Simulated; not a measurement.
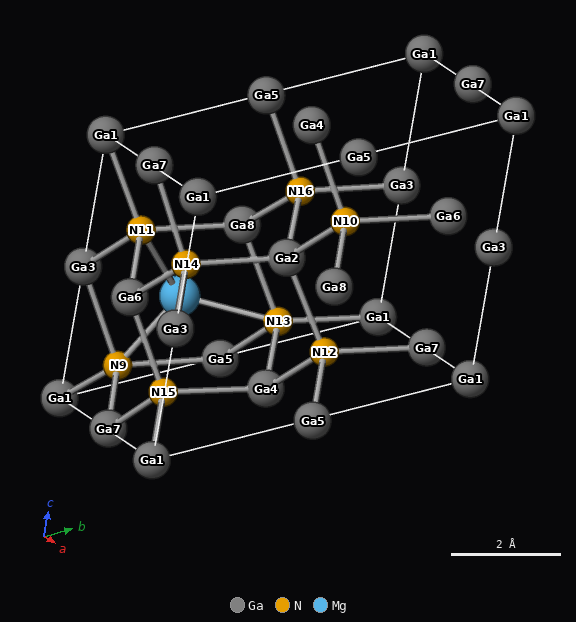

The structure as given in the input (ball-and-stick view of the cell of the calculation, seen slightly off an axis; atoms are numbered from 1 in the order of the input).

**What a change does: single-point calculation on Ga$_{8}$MgN$_{8}$**

System: Ga$_{8}$MgN$_{8}$ (defect cell, 17 atoms in the cell).
Method of the first run: DFT, PBEsol, PAW, plane waves.

Text and figures count atoms from 1; the logs count them from 0 in places.

Input file, the first run:
```yaml
crystal:
  lattice:
    - [0.000000, 4.498121, 4.498121]
    - [4.498121, 0.000000, 4.498121]
    - [4.498121, 4.498121, 0.000000]
  atoms:
    - { symbol: Ga, position: [0.001273, 0.997651, 0.000009] }
    - { symbol: Ga, position: [0.503076, 0.493194, 0.498528] }
    - { symbol: Ga, position: [0.003959, 0.998370, 0.500165] }
    - { symbol: Ga, position: [0.498349, 0.501134, 0.998559] }
    - { symbol: Ga, position: [0.003349, 0.502590, 0.994867] }
    - { symbol: Ga, position: [0.499991, 0.001601, 0.499277] }
    - { symbol: Ga, position: [0.501509, 0.005750, 0.999708] }
    - { symbol: Ga, position: [0.998013, 0.498738, 0.503524] }
    - { symbol: N, position: [0.131876, 0.124766, 0.115928] }
    - { symbol: N, position: [0.626842, 0.622803, 0.625757] }
    - { symbol: N, position: [0.123868, 0.126809, 0.627379] }
    - { symbol: N, position: [0.623875, 0.629993, 0.127137] }
    - { symbol: N, position: [0.123364, 0.630265, 0.125404] }
    - { symbol: N, position: [0.631595, 0.121988, 0.618958] }
    - { symbol: N, position: [0.620742, 0.124748, 0.129548] }
    - { symbol: N, position: [0.127972, 0.626395, 0.622188] }
    - { symbol: Mg, position: [0.068428, 0.311317, 0.307370] }
kpoints:
  mp_grid: { grid: [2, 2, 2], shift: [0.5, 0.5, 0.5] }
hamiltonian:
  xc: pbesol
scf:
  occupations: { method: fermi_dirac, width: 0.01 }
output:
  forces: true
  eigenvalues: true
  stress: true
  populations: true
```

Command:
```bash
dft run in.yaml --threads 8 --pin off --max-ram 13300MiB --runs-dir r --events-out ev --progress --plain
```

Hardware: 8 threads of Intel Xeon, 14 GiB of memory available, shared host.

Output, shortened to warnings, some set-up lines, iterations and results (the first run):
```
Basis set: ecut = 420 eV, 3527 PW (Γ), exchange–correlation on 90×90×90 points (8 copies of the dense FFT grid, shifted against one another)
Symmetry: 1 space group operations
k-points: 4 of 8 (time reversal used)
Initial density: superposition of atomic densities (neutral atoms: chi_scale 0, normalization atom), corrected by the library's trained network
[...]
SCF iter   1: F=—  HF=-34881.285208 eV  |F-HF|=—  |Δ(HF+E_count)|=         —  Δρ=1.85e-2  dr2=8.15e-1  ethr=1.77e-3  ⟨swp⟩=6.0  Hψ=1437  notcnv=0  defer=6
SCF iter   2: F=—  HF=-34881.112419 eV  |F-HF|=—  |Δ(HF+E_count)|=   1.73e-1  Δρ=6.55e-3  dr2=9.92e-2  ethr=5.29e-4  ⟨swp⟩=2.0  Hψ=542  notcnv=0  defer=38
SCF iter   3: F=—  HF=-34881.099879 eV  |F-HF|=—  |Δ(HF+E_count)|=   1.25e-2  Δρ=3.85e-3  dr2=4.24e-2  ethr=6.44e-5  ⟨swp⟩=2.0  Hψ=366  notcnv=0  defer=38
SCF iter   4: F=—  HF=-34881.094644 eV  |F-HF|=—  |Δ(HF+E_count)|=   5.24e-3  Δρ=2.65e-3  dr2=2.30e-2  ethr=2.75e-5  ⟨swp⟩=2.8  Hψ=670  notcnv=0  defer=38
SCF iter   5: F=—  HF=-34881.091393 eV  |F-HF|=—  |Δ(HF+E_count)|=   3.25e-3  Δρ=9.36e-4  dr2=2.61e-3  ethr=1.49e-5  ⟨swp⟩=2.0  Hψ=570  notcnv=0  defer=38
SCF iter   6: F=—  HF=-34881.091439 eV  |F-HF|=—  |Δ(HF+E_count)|=   4.55e-5  Δρ=7.81e-4  dr2=1.96e-3  ethr=1.69e-6  ⟨swp⟩=2.8  Hψ=612  notcnv=0  defer=38
SCF iter   7: F=—  HF=-34881.091208 eV  |F-HF|=—  |Δ(HF+E_count)|=   2.31e-4  Δρ=2.32e-4  dr2=2.10e-4  ethr=1.27e-6  ⟨swp⟩=1.0  Hψ=338  notcnv=0  defer=38
SCF iter   8: F=—  HF=-34881.091178 eV  |F-HF|=—  |Δ(HF+E_count)|=   3.00e-5  Δρ=5.39e-5  dr2=9.91e-6  ethr=1.36e-7  ⟨swp⟩=1.0  Hψ=338  notcnv=0  defer=38
SCF iter   9: F=—  HF=-34881.091274 eV  |F-HF|=—  |Δ(HF+E_count)|=   9.61e-5  Δρ=2.71e-5  dr2=2.48e-6  ethr=6.44e-9  ⟨swp⟩=2.0  Hψ=652  notcnv=0  defer=38
SCF iter  10: F=—  HF=-34881.091274 eV  |F-HF|=—  |Δ(HF+E_count)|=   5.91e-7  Δρ=1.23e-5  dr2=4.55e-7  ethr=1.61e-9  ⟨swp⟩=2.0  Hψ=627  notcnv=0  defer=38
SCF iter  11: F=—  HF=-34881.091274 eV  |F-HF|=—  |Δ(HF+E_count)|=   1.59e-7  Δρ=6.43e-6  dr2=1.41e-7  ethr=6.49e-11  ⟨swp⟩=12.0  Hψ=1833  notcnv=0
SCF iter  12: F=-34881.091273 eV  HF=-34881.091274 eV  |F-HF|=2.10e-8  |Δ(HF+E_count)|=   2.39e-8  Δρ=3.15e-6  dr2=3.04e-8  ethr=6.49e-11  ⟨swp⟩=4.0  Hψ=1293  notcnv=0
SCF 1 converged in 12 iterations: F = -34881.091273 eV  dr2 = 3.04e-8
SCF converged after 12 iterations
Free energy (F): -34881.091273 eV
Harris-Foulkes:  -34881.091274 eV  (|F-HF|=2.10e-8)
Internal energy: -34881.081859 eV  (E = F + TS)
E sigma→0 (E₀):  -34881.086566 eV
Entropy (-TS):   -0.009415 eV (-0.554 meV/atom)
Fermi energy:    14.215720 eV
--- Per-component energies (eV) ---
  E_band       = -249.272160
  E_kinetic    = 2078.540246
  E_local      = -17076.468716  (includes V_loc(G=0)·N_el)
  E_nonlocal   = 3902.278723
  E_hartree    = 7736.803179
  E_xc         = -1064.834872
  E_vxc        = -1126.895485  (∫ρ·V_xc dr)
  E_paw        = -16876.766157  (= ΣΔE_a)
  E_vpaw       = -3500.332380  (= ΣTr[D̂ρ^β])
  E_aug_tail   = 0.000819  (compensation charges beyond the density's cutoff)
  E_ewald      = -13587.822556
  E_core_change = 7.187475  (= ΣΔE_core)
  E_smearing   = -0.009415  (= −TS)
  E_closure    = -0.000000  (closes the sum)
  Σ components = -34881.091273   (vs F -34881.091273, Δ=0.00e0)
--- Forces (eV/Å), atoms counted from 1 ---
  atom   1  Ga     0.40795636    -0.57574087    -0.37470903
  atom   2  Ga     0.31948568     0.02111959     0.28423905
  atom   3  Ga    -3.16115956     2.94508839   -10.39187551
  atom   4  Ga    -0.00431723     0.66672343     1.17404545
  atom   5  Ga    -2.72041485   -10.60213172     2.95394284
  atom   6  Ga    -0.36200311     1.21295477     0.02158658
  atom   7  Ga    -1.80963162     0.24650121     0.28511874
  atom   8  Ga     9.92409092     2.84231252     3.12074054
  atom   9  N     -0.61362757    -0.21592142    -0.49080696
  atom  10  N      0.28068284    -0.33667777    -0.10995607
  atom  11  N      0.14587188     1.27351932    -0.44261454
  atom  12  N     -0.53897309    -0.34026631     0.06673777
  atom  13  N      0.11616812    -0.24951689     0.92042150
  atom  14  N      0.43255195     0.32369999    -0.36467357
  atom  15  N      0.08050619    -0.05177281     0.49409884
  atom  16  N      0.02886272    -0.04530714    -0.17023894
  atom  17  Mg    -2.52603223     2.88541243     3.02393041
  max |Σ_I F_I| component: 1.74e-5 eV/Å
--- Stress (GPa, compression-positive) ---
       26.352123       6.480554       6.374831
        6.480554      28.004055     -10.594356
        6.374832     -10.594357      27.764878
  P = ⅓ Tr σ = 27.3737 GPa (273.737 kbar)
--- Löwdin populations: 17 sites ---
  site symbol       q [e]
     0     Ga     12.2873
     1     Ga     12.3490
     2     Ga     12.5284
     3     Ga     12.3459
     4     Ga     12.5279
     5     Ga     12.3324
     6     Ga     12.3464
     7     Ga     12.5091
     8      N      5.8415
     9      N      5.6949
    10      N      5.8271
    11      N      5.6881
    12      N      5.8249
    13      N      5.6896
    14      N      5.7278
    15      N      5.7035
[...]
```

For the second run the input was changed thus:
```diff
+total_charge: -1
+  max_iter: 60
+  convergence: { dr2_threshold: 1e-02 }
-  populations: true
```

What does this change do to the results?

The total energies belong to different systems, so their difference says nothing on which is more stable or more accurate. The largest force goes from 11.337 to 11.088 eV/Å. A charged cell is computed with a uniform neutralising background, so its energy and pressure depend on the cell and aren't those of a real crystal. The SCF takes 6 iterations against 12.

Output, shortened to warnings, some set-up lines, iterations and results (the second run):
```
Basis set: ecut = 420 eV, 3527 PW (Γ), exchange–correlation on 90×90×90 points (8 copies of the dense FFT grid, shifted against one another)
Symmetry: 1 space group operations
k-points: 4 of 8 (time reversal used)
Initial density: superposition of atomic densities (neutral atoms scaled as one to the charged cell's electrons: chi_scale 0, normalization atom), corrected by the library's trained network
[...]
SCF iter   1: F=—  HF=-34867.600729 eV  |F-HF|=—  |Δ(HF+E_count)|=         —  Δρ=3.80e-2  dr2=1.95e0  ethr=1.77e-3  ⟨swp⟩=6.0  Hψ=1537  notcnv=0  defer=4
SCF iter   2: F=—  HF=-34867.000157 eV  |F-HF|=—  |Δ(HF+E_count)|=   6.01e-1  Δρ=1.36e-2  dr2=3.83e-1  ethr=1.26e-3  ⟨swp⟩=2.0  Hψ=736  notcnv=0  defer=36
SCF iter   3: F=—  HF=-34866.877341 eV  |F-HF|=—  |Δ(HF+E_count)|=   1.23e-1  Δρ=6.20e-3  dr2=7.79e-2  ethr=2.47e-4  ⟨swp⟩=2.0  Hψ=640  notcnv=0  defer=36
SCF iter   4: F=—  HF=-34866.855678 eV  |F-HF|=—  |Δ(HF+E_count)|=   2.17e-2  Δρ=2.52e-3  dr2=8.28e-3  ethr=5.02e-5  ⟨swp⟩=2.2  Hψ=671  notcnv=0  defer=16
SCF iter   5: F=-34866.857224 eV  HF=-34866.857368 eV  |F-HF|=1.44e-4  |Δ(HF+E_count)|=   1.69e-3  Δρ=5.30e-4  dr2=3.12e-4  ethr=5.34e-6  ⟨swp⟩=2.0  Hψ=646  notcnv=0  defer=16
SCF iter   6: F=-34866.857275 eV  HF=-34866.857354 eV  |F-HF|=7.97e-5  |Δ(HF+E_count)|=   1.40e-5  Δρ=1.71e-4  dr2=3.24e-5  ethr=2.01e-7  ⟨swp⟩=7.8  Hψ=1911  notcnv=0
SCF 1 converged in 6 iterations: F = -34866.857275 eV  dr2 = 3.24e-5
SCF converged after 6 iterations
Free energy (F): -34866.857275 eV
Harris-Foulkes:  -34866.857354 eV  (|F-HF|=7.97e-5)
Internal energy: -34866.856030 eV  (E = F + TS)
E sigma→0 (E₀):  -34866.856652 eV
Entropy (-TS):   -0.001245 eV (-0.073 meV/atom)
Fermi energy:    14.297323 eV
--- Per-component energies (eV) ---
  E_band       = -238.544191
  E_kinetic    = 2097.614543
  E_local      = -17073.409333  (includes V_loc(G=0)·N_el)
  E_nonlocal   = 3906.815633
  E_hartree    = 7736.195735
  E_xc         = -1076.833121
  E_vxc        = -1142.412081  (∫ρ·V_xc dr)
  E_paw        = -16876.605226  (= ΣΔE_a)
  E_vpaw       = -3499.497986  (= ΣTr[D̂ρ^β])
  E_aug_tail   = 0.000819  (compensation charges beyond the density's cutoff)
  E_ewald      = -13587.822556
  E_core_change = 7.187475  (= ΣΔE_core)
  E_smearing   = -0.001245  (= −TS)
  E_closure    = -0.000000  (closes the sum)
  E_deformation_potential = -19.407955  (in the stress; not in F)
  Σ components = -34866.857275   (vs F -34866.857275, Δ=0.00e0)
--- Forces (eV/Å), atoms counted from 1 ---
  atom   1  Ga     0.65579800    -0.51149083    -0.21451821
  atom   2  Ga     0.36768905     0.18490060     0.46164562
  atom   3  Ga    -3.33562455     2.75757063   -10.06301159
  atom   4  Ga    -0.22082778     0.52192941     1.14224705
  atom   5  Ga    -2.92903257   -10.34909010     2.69658498
  atom   6  Ga    -0.54042094     1.14594567    -0.16719984
  atom   7  Ga    -1.47893797     0.09979176     0.10586138
  atom   8  Ga     9.97594498     2.67781580     2.85285161
  atom   9  N     -0.94442211    -0.33960754    -0.59778132
  atom  10  N      0.51423998    -0.33519831    -0.07737298
  atom  11  N      0.30314741     1.47667158    -0.34303207
  atom  12  N     -0.44345213    -0.63162459     0.03085920
  atom  13  N      0.25614008    -0.14531836     1.08362570
  atom  14  N      0.43142647     0.27235139    -0.64993131
  atom  15  N      0.02188300     0.11719103     0.63440950
  atom  16  N      0.07650537    -0.08303545    -0.18280157
  atom  17  Mg    -2.71009163     3.14095632     3.28694534
  max |Σ_I F_I| component: 6.19e-4 eV/Å
--- Stress (GPa, compression-positive) ---
       26.650648       6.468637       6.314051
        6.468636      27.768895      -9.342642
        6.314051      -9.342640      27.649462
  P = ⅓ Tr σ = 27.3563 GPa (273.563 kbar)
```

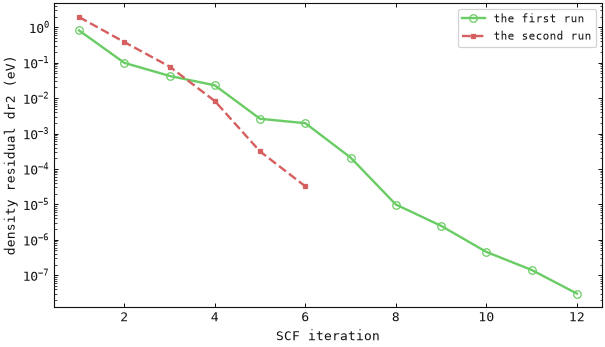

Convergence of the two runs: density residual dr2 against the SCF iteration. The first run takes 12 iterations in all, and the second run takes 6.

The two runs side by side:

| quantity | the first run | the second run |
| --- | --- | --- |
| outcome | converged | converged |
| free energy per atom (eV) | −2051.8289 | −2050.9916 |
| largest force (eV/Å) | 11.337 | 11.088 |
| SCF iterations | 12 | 6 |
| irreducible k-points | 4 | 4 |
| plane waves at Γ | 3527 | 3527 |
| wall time (shared host) | 1.5 s | 1.1 s |

For both runs: The k-point mesh may be coarse for a cell of this size, so the results may not be converged. For the second run: Warnings: the SCF threshold is loose for the printed forces; the SCF threshold is looser than advised for the printed stress. The cell holds an odd number of electrons but the run has no spin polarisation.
